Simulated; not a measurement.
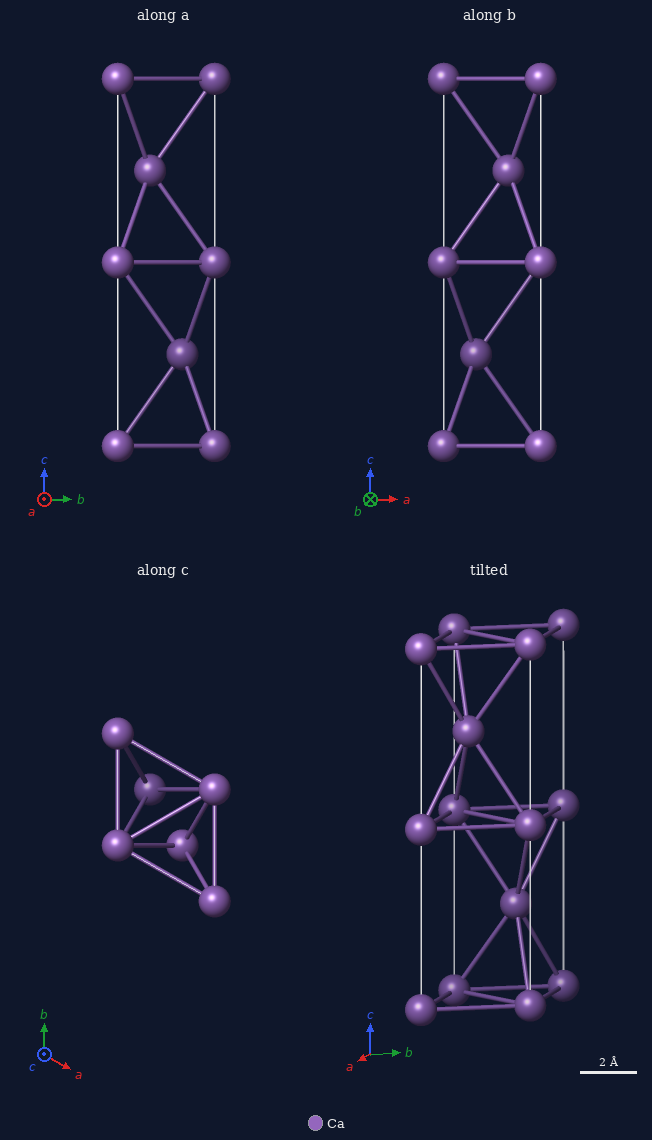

Drawn in the ball-and-stick manner and seen along the a axis, along the b axis, along the c axis and slightly off an axis. One conventional unit cell is outlined, and atoms on its boundary appear in each equivalent place.

Lattice parameters: a = 4.0030 Å, b = 4.0030 Å, c = 13.1429 Å, α = 90.000°, β = 90.000°, γ = 120.000°.

> Reconstruct the structure as a CIF with its space group and independent sites.

```cif
data_structure
_symmetry_space_group_name_H-M 'P 63/m m c'
_symmetry_Int_Tables_number 194
_cell_length_a 4.0030
_cell_length_b 4.0030
_cell_length_c 13.1429
_cell_angle_alpha 90.000
_cell_angle_beta 90.000
_cell_angle_gamma 120.000
_cell_volume 182.39
loop_
_atom_site_label
_atom_site_type_symbol
_atom_site_symmetry_multiplicity
_atom_site_Wyckoff_symbol
_atom_site_fract_x
_atom_site_fract_y
_atom_site_fract_z
_atom_site_occupancy
Ca1 Ca 2 a 0.0000 0.0000 0.0000 1
Ca2 Ca 2 c 0.3333 0.6667 0.2500 1
```

Provenance: a structure type filled with this element by a generator (whether the element takes this form wasn't checked). Earlier steps of the study may have refined or changed the cell and positions. It was run through an electronic-structure code as a DFT input.

Timing: the PBEsol equation of state behind this (4 atoms in its input) took 2.6 s of wall time on 2 threads of Intel Xeon Platinum 8488C (Sapphire Rapids). Command: `dft run input.yaml --threads 2 --pin off --max-ram 5120MiB --backend cpu --events-out ev --progress --plain --runs-dir out`. The host was shared, and the program was a development build.
